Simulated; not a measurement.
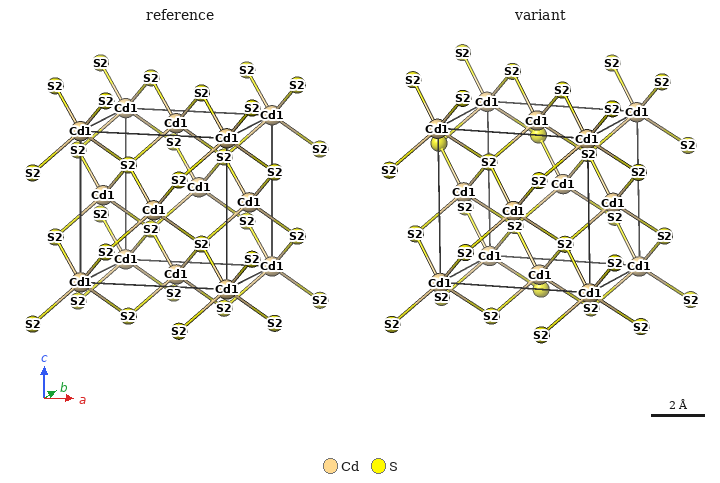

Left: crystalline CdS (built on the zincblende type) at its r2SCAN-relaxed geometry. Right: the same structure after one change, at the same scale. The picture is a ball-and-stick view of the conventional cell (4 times the calculation's cell), seen slightly off an axis. Lengths and directions refer to the drawn axes.

Level of theory: DFT, r2SCAN, plane waves, PAW. Set-up: plane-wave cutoff 500 eV; k-point mesh 8 × 8 × 8; occupations fixed; no spin polarisation.

### What was changed?

The cell is strained by −3.5 % along [1 −1 1] and +4.0 % across it (volume +4.4 %). The atoms and the free axis were relaxed with r2SCAN under that strain, and this is a single point on that geometry.

### What does the change do?

Energy change: +24.4 meV per atom. Pressure: 0.0 GPa before, −2.5 GPa after. The principal stresses (compression positive) are 0.0 GPa along [1 −1 1] and −3.8 GPa across it. The forces stay under 0.01 eV/Å. The band gap: 1.54 eV before, 1.26 eV after. Some distances before and after: Cd–S 2.545 → 2.560 to 2.596 Å. The space group (tolerance 0.01 Å) goes from F-43m (No. 216) to R3m (No. 160).

Of two timed runs behind this (r2SCAN single point; inputs of 2 atoms), the shorter took 2.5 s of wall time and the longer 4.7 s, on 2 threads of AMD EPYC 7R13 (Zen 3). Launch command: `dft run input.yaml --threads 2 --pin off --max-ram 20275MiB --backend cpu --events-out ev --progress --plain --runs-dir out`. The hosts were shared, so the times are rough. The program was a development build.
